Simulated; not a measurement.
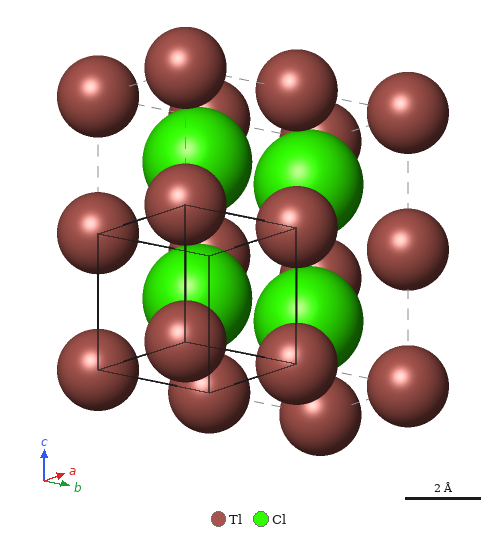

A space-filling rendering, viewed from a general direction. A 1×2×2 array of cells is drawn; the conventional unit cell has the solid edges.

TlCl, space group Pm-3m (No. 221), a = 3.79 Å, b = 3.79 Å, c = 3.79 Å, α = 90.00°, β = 90.00°, γ = 90.00°.

Method used: DFT, HSE06, plane waves, PAW. It ran with a 420 eV plane-wave basis, 4×4×4 k-mesh, no spin polarisation.

> Is the electronic structure metallic or gapped?

A semiconductor at this level, with a gap of 2.72 eV, direct.

> What is the pressure at this volume?

The computed pressure is 2.1 GPa (compressed: it would expand).

Provenance: a structure type filled with these elements by a generator (whether the compound takes this form wasn't checked). The cell was then strained or its atoms displaced on purpose. The program was used for an electronic-structure calculation on it.

Cost: the HSE06 single point behind this (2 atoms in its input) needed 11 s of wall time on 4 threads of Arm Neoverse V1. The host was shared with other jobs. The program was a development build.
